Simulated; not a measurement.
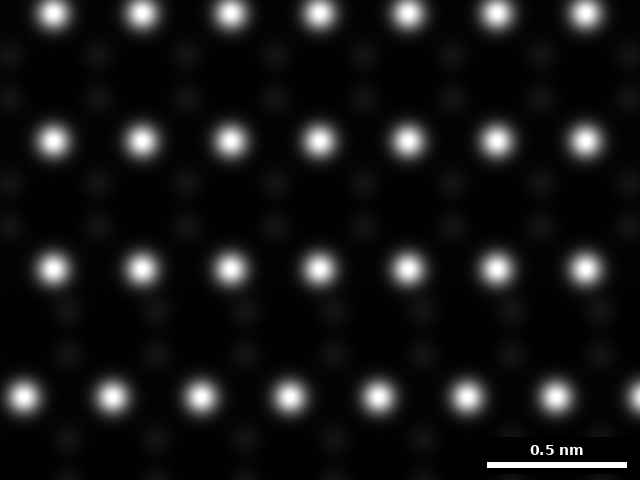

HAADF-like image of SmMg$_{2}$ (P6/mmm, No. 191) along [100]. Simulated incoherent Z contrast: every atom adds Z^1.6 spread by a probe of 0.92 Å full width; channelling and multiple scattering are left out. The probe carries 15 % of its weight in a tail 2.5 times as wide.

One planar defect was built into the perfect crystal by geometry alone, without relaxation. Host structure: the geometry given to an electronic-structure calculation, possibly off equilibrium; the starting structure was generated, so it need not be a known form of this composition.

### Find the planar defect and say what kind it is.

A planar fault (a stacking fault or antiphase boundary) runs horizontally about 10 Å below the top edge. The part above it is shifted along the boundary by 1/3 of the 3.19 Å repeat of the rows (1.1 Å to the right, the same as 2.1 Å to the left); both parts keep the same orientation.

The calculation behind this (3 atoms in its input, 3 SCF iterations) took 28 s of wall time on 4 threads of Arm Neoverse N1, with a peak memory of 0.68 GiB. The host was shared with other jobs. The program was a development build.
